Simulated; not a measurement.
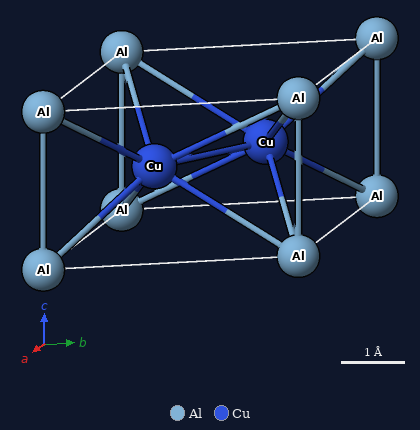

Normal modes of solid AlCu2 (a generated structure), space group P6/mmm (No. 191), at the zone centre. Style: ball-and-stick. Shown: the cell of the calculation, slightly off an axis.

These are results of DFT PBE, scalar-relativistic, plane waves, PAW, not measurements. Set-up: plane-wave cutoff 420 eV; k-point mesh 12 × 12 × 20; occupations fermi dirac; smearing width 0.15 eV; no spin polarisation.

The frequencies depend somewhat on the k-mesh and the smearing.

**List the optical modes.**

The calculation's cell holds 3 atoms, so there are 6 optical modes, in 4 levels. The optical modes span B₁g + A₂u + E₁u + E₂g. One level is unstable (imaginary frequency).

| level | symmetry | frequency (cm⁻¹) | activity |
| --- | --- | --- | --- |
| 1 | B₁g | 56i | silent |
| 2 | A₂u | 186 | infrared-active |
| 3 | E₁u | 215 | infrared-active |
| 4 | E₂g | 233 | Raman-active |

In this calculation the crystal has no gap, so free carriers would screen its infrared response.

The modes drawn as arrows (one member of each degenerate set):

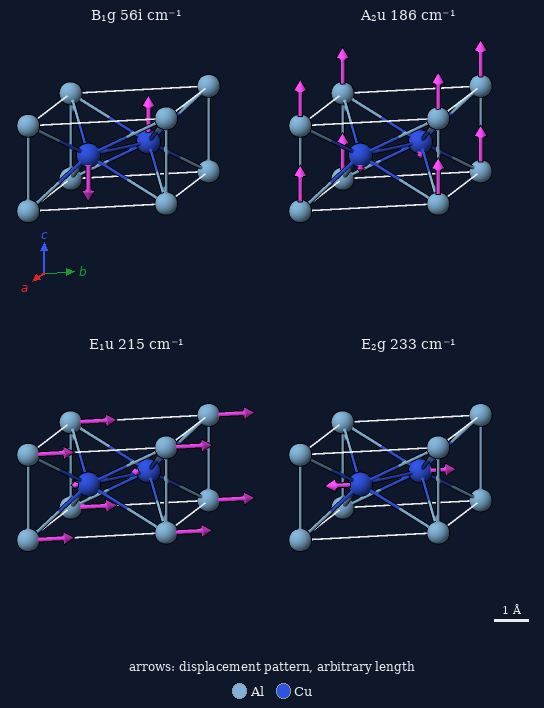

Run time: the PBE phonon run behind this needed 4.1 min (wall time) on one thread of Arm Neoverse V2, with a peak memory of 1.5 GiB. The command was `dft run input.yaml --threads 1 --pin off --max-ram 3072MiB --backend cpu --events-out ev --progress --plain --runs-dir out`. The host was shared, so the time is rough. The program was a development build.
